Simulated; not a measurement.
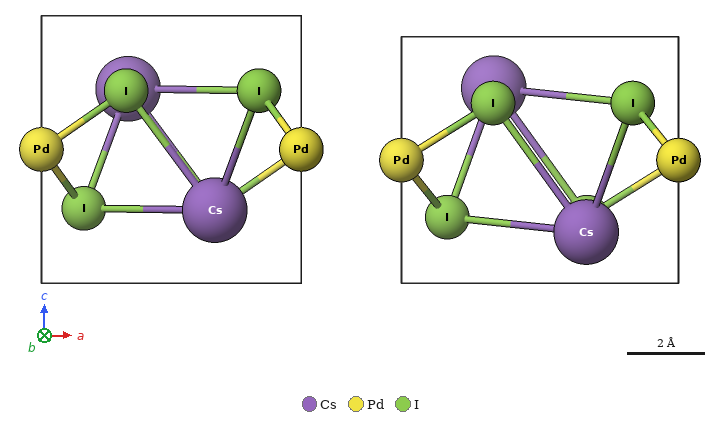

Two geometries of a crystal of Cs2PdI6 (built on the K2ReF6-164 type type), drawn at one scale. One is the start of a relaxation, the other its converged end. A ball-and-stick model of the cell of the calculation, seen along the b axis.

Theory: DFT, PBEsol, plane waves, PAW. (plane-wave cutoff 420 eV; k-point mesh 6 × 6 × 4; occupations fermi dirac; smearing width 0.03 eV; no spin polarisation; cell and atoms relaxed; force threshold 0.01 eV/Å; at most 120 steps)

### Which geometry has the lower energy?

The left one is the relaxed one. After 7 accepted moves (8 points after the start) the energy has fallen by 72.5 meV per atom. Largest force component: 0.54 eV/Å at the start, 0.00052 eV/Å at the end. Pressure: −2.22 GPa at the start and 0.01 GPa at the end. The SCF was repeated once at an unchanged geometry on a basis and grid sized afresh for the cell, which shifted the energy by 0.1 meV per atom at most. The largest moves relative to the cell, 0.46 Å, are those of Cs atoms. Largest moves by element: Cs 0.46 Å, I 0.09 Å. Pd stays in place. Cell: a = b 8.328 → 7.813 Å (−6.2 %), c 6.413 → 6.967 Å (+8.6 %). Volume −4.4 %. Near-neighbour distances that change, for instance: Cs–I 3.900 → 4.492 Å, Cs–I 4.182 → 3.907 Å, Cs–I 4.141 → 3.873 Å, I–Pd 2.809 → 2.685 Å. Among the angles between lasting bonds that change: Cs–I–Cs 169.3° → 178.0°, Cs–I–Cs 105.8° → 112.6°, Cs–I–Pd 160.3° → 155.7°. The space group stays P-3m1 (No. 164). Cost: 70 s on 4 threads of Intel(R) Xeon(R) Platinum 8488C (Sapphire Rapids), with other jobs on the host, peak memory 1.4 GiB.
